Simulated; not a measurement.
# Mg2Si (Fm-3m): how far a G0W0 gap depends on its settings

Aim: test how the G0W0 gap of antifluorite Mg2Si moves with the number of bands, the screening cutoff and the other choices.

The runs shown are made with an electronic-structure code. G0W0, plane waves. The values are computed, spin-unpolarised, and not measurements.

## (1) Starting point

The cell was relaxed beforehand with r2SCAN.

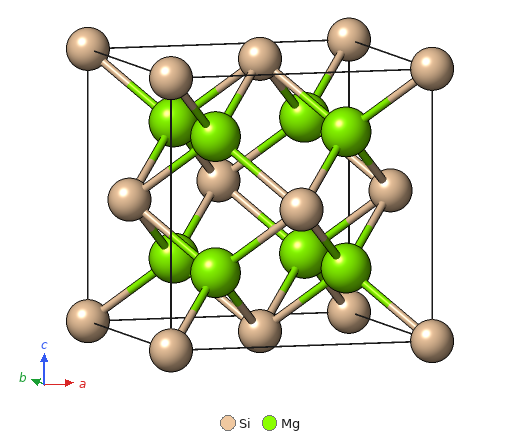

The cell seen slightly off an axis (silicon light orange, magnesium green). The conventional cell is drawn.

The structure in full:

```cif
data_structure
_symmetry_space_group_name_H-M 'Fm-3m'
_symmetry_Int_Tables_number 225
_cell_length_a 6.3379
_cell_length_b 6.3379
_cell_length_c 6.3379
_cell_angle_alpha 90.000
_cell_angle_beta 90.000
_cell_angle_gamma 90.000
_cell_volume 254.59
loop_
_atom_site_label
_atom_site_type_symbol
_atom_site_symmetry_multiplicity
_atom_site_Wyckoff_symbol
_atom_site_fract_x
_atom_site_fract_y
_atom_site_fract_z
_atom_site_occupancy
Si1 Si 4 a 0.00000 0.00000 0.00000 1
Mg1 Mg 8 c 0.25000 0.75000 0.75000 1
```

## (2) 103 empty bands, 80 eV

input.yaml

```yaml
crystal:
  lattice:
    - [0.0, 3.1689631864, 3.1689631864]
    - [3.1689631864, 0.0, 3.1689631864]
    - [3.1689631864, 3.1689631864, 0.0]
  atoms:
    - { symbol: Si, position: [0.0, 0.0, 0.0] }
    - { symbol: Mg, position: [0.25, 0.25, 0.25] }
    - { symbol: Mg, position: [0.75, 0.75, 0.75] }
kpoints:
  mp_grid: { grid: [4, 4, 4] }
hamiltonian:
  xc: pbe
scf:
  occupations: { method: fixed }
gw:
  n_empty_bands: 103
  ecut_chi: 80
  qp_bands: [v2, c2]
  qp_kpoints: band_edges
  screening: { model: contour_deformation }
```

The run is started by

```sh
> dft run input.yaml --threads 2 --pin off --max-ram 3686MiB --backend cpu --events-out ev --progress --plain --runs-dir out
```

The log of the run (excerpt; [...] marks lines left out):

```text
Warning: RAYON_NUM_THREADS=2 ignored (pool sized by the plan → 2); use --threads N
[...]
Pseudopotentials: kind: paw
Pseudopotential: Si, paw, valence charge 4, recommended cutoff 420 eV (normal), Si.paw
Pseudopotential: Mg, paw, valence charge 10, recommended cutoff 420 eV (normal), Mg.paw
Functional definition: PBE
[...]
Crystal: 3 atoms, lattice volume = 63.648 Å³
Basis set: ecut = 420 eV, 1243 PW (Γ)
Bands: 16, of which v1, the nominal top of the filled ones, is band 12 counted from 1 (11 counted from 0)
Symmetry: 48 space group operations
Space group: Fm-3m (ITA 225), of the structure as read, at distance tolerance 4.0e-5 Å
k-points: 8 of 64
[...]
SCF iter   1: F=—  HF=-4483.734351 eV  |F-HF|=—  |Δ(HF+E_count)|=         —  Δρ=2.36e-3  dr2=9.42e-3  ethr=1.77e-3  ⟨swp⟩=5.0  Hψ=589  notcnv=0  defer=9
[...]
SCF iter   6: F=-4483.730635 eV  HF=-4483.730635 eV  |F-HF|=4.99e-10  |Δ(HF+E_count)|=   3.81e-9  Δρ=7.36e-7  dr2=7.02e-10  ethr=3.62e-11  ⟨swp⟩=3.1  Hψ=520  notcnv=0
[...]
NSCF: frozen V_eff on 8 k-points
G₀W₀ screening: q 1/8
G₀W₀ screening: q 2/8 (q-point 5)
G₀W₀ screening: q 3/8 (q-point 6)
G₀W₀ screening: q 4/8 (q-point 2)
G₀W₀ screening: q 5/8 (q-point 4)
G₀W₀ screening: q 6/8 (q-point 8)
G₀W₀ screening: q 7/8 (q-point 3)
G₀W₀ screening: q 8/8 (q-point 7)
G₀W₀ self-energy: k 1/6
G₀W₀ self-energy: k 2/6
G₀W₀ self-energy: k 3/6
G₀W₀ self-energy: k 4/6
G₀W₀ self-energy: k 5/6
G₀W₀ self-energy: k 6/6
NSCF: frozen V_eff on 1 k-points
[...]
     1    12      5.5500   -12.6321     1.0566   -11.2134  0.7398     5.1863     5.1879  root
     1    13      7.6477    -6.6002    -3.8964   -10.6120  0.7510     7.7633     7.7631  root
     1    14      8.9804    -5.4128    -4.1311    -9.5964  0.7426     9.0329     9.0329  root
     2    11      5.2788   -12.8293     1.2211   -11.2287  0.7363     4.8975     4.8993  root
     2    12      5.2788   -12.8293     1.2211   -11.2287  0.7363     4.8975     4.8993  root
     2    13      7.2496    -6.8609    -3.7924   -10.7841  0.7542     7.3807     7.3804  root
     2    14      8.5076    -4.9955    -4.0193    -9.0415  0.7482     8.5342     8.5342  root
     3    11      4.7186   -12.6020     1.3967   -10.8064  0.7307     4.3175     4.3198  root
     3    12      4.7186   -12.6020     1.3967   -10.8064  0.7307     4.3175     4.3198  root
     3    13      7.1816    -6.1537    -3.6846    -9.9191  0.7545     7.2625     7.2624  root
     3    14      7.7400    -4.6170    -3.8721    -8.4430  0.7531     7.6939     7.6939  root
     4    11      3.3779   -12.6687     1.8390   -10.4485  0.7134     2.9944     2.9967  root
     4    12      4.5087   -12.7400     1.5148   -10.8170  0.7280     4.0978     4.1005  root
     4    13      6.9535    -5.3325    -3.6482    -8.9832  0.7591     6.9560     6.9560  root
     4    14      9.1295    -5.5882    -4.2052    -9.8315  0.7414     9.1675     9.1675  root
     6    11      4.0243   -12.9032     1.7799   -10.6948  0.7213     3.5922     3.5958  root
     6    12      4.0243   -12.9032     1.7799   -10.6948  0.7213     3.5922     3.5958  root
     6    13      6.1502    -4.7866    -3.4061    -8.1127  0.7643     6.0702     6.0702  root
     6    14      6.3701    -6.3025    -3.4713    -9.8488  0.7583     6.4451     6.4451  root
```

It took 5.7 s on 2 threads of Arm Neoverse V2, shared host; peak memory 0.31 GiB.

On its 4×4×4 mesh the gap goes from 0.17 eV (PBE) to 0.43 eV, a shift of +0.26 eV, with 103 empty bands and a screening cutoff of 80 eV. The renormalisation factors Z of the two edge bands lie between 0.72 and 0.76.

## (3) 239 empty bands, 140 eV

Edit input.yaml of step 2 so:

```diff
@@ -16,4 +16,4 @@
 gw:
-  n_empty_bands: 103
-  ecut_chi: 80
+  n_empty_bands: 239
+  ecut_chi: 140
   qp_bands: [v2, c2]
```

The run is started by

```sh
> dft run input.yaml --threads 2 --pin off --max-ram 3686MiB --backend cpu --events-out ev --progress --plain --runs-dir out
```

The log of the run (excerpt; [...] marks lines left out):

```text
Warning: RAYON_NUM_THREADS=2 ignored (pool sized by the plan → 2); use --threads N
[...]
[... 4 set-up lines as earlier in the session ...]
[...]
Crystal: 3 atoms, lattice volume = 63.648 Å³
Basis set: ecut = 420 eV, 1243 PW (Γ)
Bands: 16, of which v1, the nominal top of the filled ones, is band 12 counted from 1 (11 counted from 0)
[... 2 set-up lines as earlier in the session ...]
k-points: 8 of 64
[...]
SCF iter   1: F=—  HF=-4483.734351 eV  |F-HF|=—  |Δ(HF+E_count)|=         —  Δρ=2.36e-3  dr2=9.42e-3  ethr=1.77e-3  ⟨swp⟩=5.0  Hψ=589  notcnv=0  defer=9
[...]
     3    11      4.7186   -12.6020     1.2869   -10.8064  0.7301     4.2061     4.2099  root
     3    12      4.7186   -12.6020     1.2869   -10.8064  0.7301     4.2061     4.2099  root
     3    13      7.1816    -6.1537    -3.7710    -9.9191  0.7542     7.1761     7.1761  root
     3    14      7.7400    -4.6170    -3.9416    -8.4430  0.7529     7.6246     7.6243  root
     4    11      3.3779   -12.6687     1.7434   -10.4485  0.7131     2.8973     2.9011  root
     4    12      4.5087   -12.7400     1.4075   -10.8170  0.7275     3.9889     3.9933  root
     4    13      6.9535    -5.3325    -3.7238    -8.9832  0.7588     6.8804     6.8803  root
     4    14      9.1295    -5.5882    -4.3130    -9.8315  0.7405     9.0598     9.0597  root
     6    11      4.0243   -12.9032     1.6812   -10.6948  0.7210     3.4915     3.4971  root
     6    12      4.0243   -12.9032     1.6812   -10.6948  0.7210     3.4915     3.4971  root
     6    13      6.1502    -4.7866    -3.4686    -8.1127  0.7641     6.0078     6.0077  root
     6    14      6.3701    -6.3025    -3.5615    -9.8488  0.7580     6.3549     6.3549  root
```

It took 24 s on 2 threads of Arm Neoverse V2, shared host; peak memory 0.46 GiB.

With 239 empty bands and 140 eV for the screening, the 4×4×4 mesh shows 0.17 eV for PBE and 0.52 eV for the quasiparticles (+0.35 eV). The renormalisation factors Z of the two edge bands lie between 0.72 and 0.76.

## (4) 439 empty bands, 210 eV

Edit input.yaml of step 3 so:

```diff
@@ -16,4 +16,4 @@
 gw:
-  n_empty_bands: 239
-  ecut_chi: 140
+  n_empty_bands: 439
+  ecut_chi: 210
   qp_bands: [v2, c2]
```

The run is started by

```sh
> dft run input.yaml --threads 2 --pin off --max-ram 3686MiB --backend cpu --events-out ev --progress --plain --runs-dir out
```

The log of the run (excerpt; [...] marks lines left out):

```text
Warning: RAYON_NUM_THREADS=2 ignored (pool sized by the plan → 2); use --threads N
[...]
[... 4 set-up lines as earlier in the session ...]
[...]
Crystal: 3 atoms, lattice volume = 63.648 Å³
Basis set: ecut = 420 eV, 1243 PW (Γ)
Bands: 16, of which v1, the nominal top of the filled ones, is band 12 counted from 1 (11 counted from 0)
[... 2 set-up lines as earlier in the session ...]
k-points: 8 of 64
[...]
SCF iter   1: F=—  HF=-4483.734351 eV  |F-HF|=—  |Δ(HF+E_count)|=         —  Δρ=2.36e-3  dr2=9.42e-3  ethr=1.77e-3  ⟨swp⟩=5.0  Hψ=589  notcnv=0  defer=9
[...]
     3    11      4.7186   -12.6020     1.2548   -10.8064  0.7299     4.1734     4.1778  root
     3    12      4.7186   -12.6020     1.2548   -10.8064  0.7299     4.1734     4.1778  root
     3    13      7.1816    -6.1537    -3.7883    -9.9191  0.7541     7.1587     7.1587  root
     3    14      7.7400    -4.6170    -3.9603    -8.4430  0.7528     7.6059     7.6056  root
     4    11      3.3779   -12.6687     1.7165   -10.4485  0.7132     2.8700     2.8742  root
     4    12      4.5087   -12.7400     1.3766   -10.8170  0.7272     3.9574     3.9623  root
     4    13      6.9535    -5.3325    -3.7419    -8.9832  0.7587     6.8623     6.8622  root
     4    14      9.1295    -5.5882    -4.3427    -9.8315  0.7402     9.0302     9.0301  root
     6    11      4.0243   -12.9032     1.6534   -10.6948  0.7208     3.4631     3.4693  root
     6    12      4.0243   -12.9032     1.6534   -10.6948  0.7208     3.4631     3.4693  root
     6    13      6.1502    -4.7866    -3.4861    -8.1127  0.7640     5.9903     5.9902  root
     6    14      6.3701    -6.3025    -3.5806    -9.8488  0.7578     6.3358     6.3358  root
```

Wall time 1.7 min (2 threads of Arm Neoverse V2, shared host); peak memory 0.72 GiB.

With 439 empty bands and 210 eV for the screening, the 4×4×4 mesh shows 0.17 eV for PBE and 0.55 eV for the quasiparticles (+0.38 eV). The renormalisation factors Z of the two edge bands lie between 0.72 and 0.76.

## (5) Starting from HSE06

Edit input.yaml of step 4 so:

```diff
@@ -12,3 +12,3 @@
 hamiltonian:
-  xc: pbe
+  xc: hse06
 scf:
@@ -16,4 +16,4 @@
 gw:
-  n_empty_bands: 439
-  ecut_chi: 210
+  n_empty_bands: 239
+  ecut_chi: 140
   qp_bands: [v2, c2]
```

The run is started by

```sh
> dft run input.yaml --threads 2 --pin off --max-ram 3686MiB --backend cpu --events-out ev --progress --plain --runs-dir out
```

The log of the run (excerpt; [...] marks lines left out):

```text
Warning: RAYON_NUM_THREADS=2 ignored (pool sized by the plan → 2); use --threads N
[...]
[... 3 set-up lines as earlier in the session ...]
Functional definition: HSE06
[...]
davidson cushion auto → on  (no smearing: the cushion is to keep the highest requested band from converging to the state above it; pin scf.eigensolver.cushion to override)
Crystal: 3 atoms, lattice volume = 63.648 Å³
Basis set: ecut = 420 eV, 1243 PW (Γ)
Bands: 16, of which v1, the nominal top of the filled ones, is band 12 counted from 1 (11 counted from 0)
[... 2 set-up lines as earlier in the session ...]
k-points: 8 of 64
[...]
     3    11      4.3181   -12.6267     1.2071   -11.1824  0.7543     4.0801     4.0808  root
     3    12      4.3181   -12.6267     1.2071   -11.1824  0.7543     4.0801     4.0808  root
     3    13      7.4545    -5.9992    -3.6684    -9.5441  0.7758     7.3311     7.3309  root
     3    14      7.9807    -4.4964    -3.8237    -8.1029  0.7744     7.7641     7.7635  root
     4    11      2.8819   -12.6896     1.6094   -10.9286  0.7365     2.7300     2.7303  root
     4    12      4.0791   -12.7601     1.3146   -11.2191  0.7516     3.8520     3.8527  root
     4    13      7.1729    -5.1817    -3.6300    -8.6497  0.7795     7.0112     7.0108  root
     4    14      9.4916    -5.4641    -4.1503    -9.3697  0.7577     9.2478     9.2470  root
     6    11      3.5302   -12.9077     1.5558   -11.1530  0.7442     3.3307     3.3313  root
     6    12      3.5302   -12.9077     1.5558   -11.1530  0.7442     3.3307     3.3313  root
     6    13      6.2732    -4.6769    -3.4039    -7.9100  0.7851     6.1026     6.1022  root
     6    14      6.5964    -6.1357    -3.4925    -9.5238  0.7794     6.4921     6.4920  root
```

Run time: 73 s. Hardware: 2 threads of Arm Neoverse V2, shared host; peak memory 0.73 GiB.

On its 4×4×4 mesh the gap goes from 0.57 eV (HSE06) to 0.69 eV, a shift of +0.12 eV, with 239 empty bands and a screening cutoff of 140 eV. The renormalisation factors Z of the two edge bands lie between 0.74 and 0.79.

## (6) Starting from LDA

Edit input.yaml of step 5 so:

```diff
@@ -12,3 +12,3 @@
 hamiltonian:
-  xc: hse06
+  xc: lda
 scf:
```

The run is started by

```sh
> dft run input.yaml --threads 2 --pin off --max-ram 3686MiB --backend cpu --events-out ev --progress --plain --runs-dir out
```

The log of the run (excerpt; [...] marks lines left out):

```text
Warning: RAYON_NUM_THREADS=2 ignored (pool sized by the plan → 2); use --threads N
[...]
[... 3 set-up lines as earlier in the session ...]
Functional definition: SPW92
[...]
Crystal: 3 atoms, lattice volume = 63.648 Å³
Basis set: ecut = 420 eV, 1243 PW (Γ)
Bands: 16, of which v1, the nominal top of the filled ones, is band 12 counted from 1 (11 counted from 0)
[... 2 set-up lines as earlier in the session ...]
k-points: 8 of 64
[...]
SCF iter   1: F=—  HF=-4412.197350 eV  |F-HF|=—  |Δ(HF+E_count)|=         —  Δρ=6.25e-3  dr2=1.74e-2  ethr=1.77e-3  ⟨swp⟩=5.0  Hψ=599  notcnv=0  defer=9
[...]
     3    11      4.5415   -12.6026     1.2219   -11.0072  0.7281     4.1667     4.1680  root
     3    12      4.5415   -12.6026     1.2219   -11.0072  0.7281     4.1667     4.1680  root
     3    13      6.9062    -6.2568    -3.8326   -10.2672  0.7526     7.0843     7.0840  root
     3    14      7.5168    -4.6591    -4.0086    -8.7051  0.7513     7.5542     7.5542  root
     4    11      3.1767   -12.6852     1.6782   -10.6793  0.7118     2.8474     2.8489  root
     4    12      4.3313   -12.7426     1.3435   -11.0185  0.7263     3.9483     3.9507  root
     4    13      6.7061    -5.4104    -3.7857    -9.2927  0.7575     6.8028     6.8027  root
     4    14      8.8943    -5.6364    -4.3834   -10.1050  0.7400     8.9797     8.9795  root
     6    11      3.8461   -12.9083     1.6182   -10.8969  0.7197     3.4499     3.4529  root
     6    12      3.8461   -12.9083     1.6182   -10.8969  0.7197     3.4499     3.4529  root
     6    13      5.9288    -4.8122    -3.5304    -8.3556  0.7622     5.9418     5.9418  root
     6    14      6.0865    -6.4187    -3.6145   -10.2078  0.7565     6.2614     6.2612  root
```

Run time: 26 s. Hardware: 2 threads of Arm Neoverse V2, shared host; peak memory 0.46 GiB.

On its 4×4×4 mesh the gap goes from 0.11 eV (LDA) to 0.49 eV, a shift of +0.38 eV, with 239 empty bands and a screening cutoff of 140 eV. The renormalisation factors Z of the two edge bands lie between 0.72 and 0.76.

(Part 1 of 2 ends here.)
